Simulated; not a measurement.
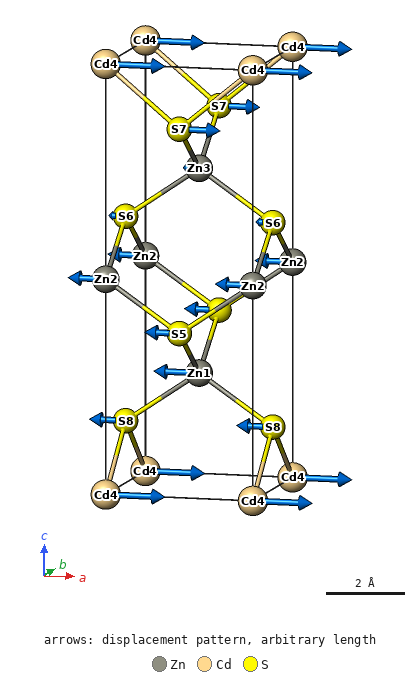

The lowest optical mode of a crystal of Zn₃CdS₄ (a generated structure), space group P-4m2 (No. 115), at the zone centre. The blue arrows are the displacements of the atoms (eigenvector over the root of the mass), of arbitrary overall length and sign. The picture is a ball-and-stick view of the cell of the calculation, seen slightly off an axis.

Method: DFT PBE, scalar-relativistic, plane waves, PAW.

Input
```yaml
crystal:
  lattice:
    - [3.9176158089, 0.0, 0.0]
    - [0.0, 3.9176158089, 0.0]
    - [0.0, 0.0, 11.2139209696]
  atoms:
    - { symbol: Zn, position: [0.5, 0.5, 0.2622324181] }
    - { symbol: Zn, position: [0.0, 0.0, 0.5] }
    - { symbol: Zn, position: [0.5, 0.5, 0.7377675819] }
    - { symbol: Cd, position: [0.0, 0.0, 0.0] }
    - { symbol: S, position: [0.5, 0.0, 0.3811531476] }
    - { symbol: S, position: [0.0, 0.5, 0.6188468524] }
    - { symbol: S, position: [0.5, 0.0, 0.8558340809] }
    - { symbol: S, position: [0.0, 0.5, 0.1441659191] }
basis:
  ecutwfc: 420
kpoints:
  mp_grid: { grid: [8, 8, 4] }
hamiltonian:
  xc: pbe
scf:
  occupations: { method: fixed }
output:
  eigenvalues: true
phonons:
  method: dfpt
  dielectric: true
  rigid_motions: translations
  eigenvectors: true
  qmesh: [2, 2, 1]
  temperatures: { t_max: 1000, t_step: 100 }
  qpath:
    path:
      - [[0.0, 0.0, 0.0], [0.0, 0.5, 0.0], [0.5, 0.5, 0.0], [0.0, 0.0, 0.0], [0.0, 0.0, 0.5], [0.0, 0.5, 0.5], [0.5, 0.5, 0.5], [0.0, 0.0, 0.5]]
      - [[0.0, 0.5, 0.0], [0.0, 0.5, 0.5]]
      - [[0.5, 0.5, 0.0], [0.5, 0.5, 0.5]]
    npoints: 8
```

Run as
```bash
dft run input.yaml --threads 4 --pin off --max-ram 8192MiB --backend cpu --events-out ev --progress --plain --runs-dir out
```

Frequencies are those without the non-analytic (LO–TO) term.

**Is this crystal at a minimum with respect to the drawn distortion?**

Yes: this softest mode has a real frequency, and so have all others here. That speaks for this wave vector alone: the rest of the zone isn't judged here. This is the E mode (doubly degenerate; one member of the set is drawn) at 56 cm⁻¹, the lowest optical level, infrared- and Raman-active by symmetry. All motion is along a; it mainly bends the S–Zn, Cd–S bonds; the kinetic energy is shared as Cd 55 %, Zn 28 %, S 17 %. Its infrared intensity is 0.039 (D/Å)²/amu for the set.

Timing: the PBE phonon run behind this took 19 min on 4 threads of Arm Neoverse V2, with a peak memory of 4.4 GiB. The host was shared, so the time is rough. The program was a development build.
